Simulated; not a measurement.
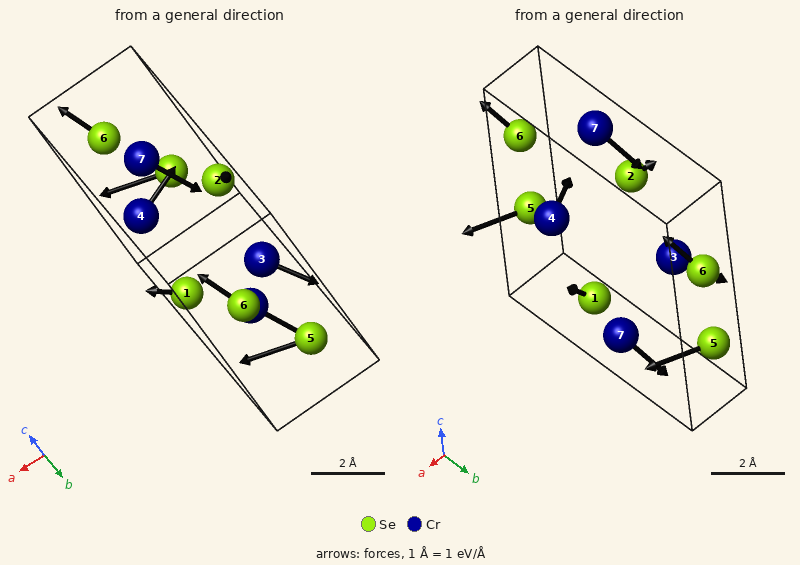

Spheres-only drawing of the structure, looking from two general directions. Thin lines show the simulation cell, with boundary atoms drawn in all their periodic places. The arrows are the computed forces on the atoms.

System: Cr$_{3}$Se$_{4}$. Computational set-up: unnamed code, DFT, PAW plane waves, PBE, plane-wave cutoff 420 eV, a 5×3×3 k-point grid, Fermi-Dirac smearing of 0.1 eV, spinor wavefunctions.

**Judging by the arrows, is the geometry relaxed?**

No. The atoms still feel forces of up to about 1.8 eV/Å, far above a usual threshold of 0.01 to 0.03 eV/Å.

**Find the atom with the largest force.**

Se5, about 1.8 eV/Å.

**How large is the mean force on each element?**

Mean magnitudes: about Cr 1.3 eV/Å, Se 1.1 eV/Å.

The structure is a known structure type with the cell strained and the atoms shaken on purpose; no relaxation was done. It was the input of a calculation with the program.

Cost: the run behind this (7 atoms in its input) took 4.2 min of wall time on 4 threads (processor not recorded). Command: `dft run input.yaml --threads 4 --pin off --max-ram 9216MiB --backend cpu --events-out ev --progress --plain --runs-dir out`. The program was a development build.
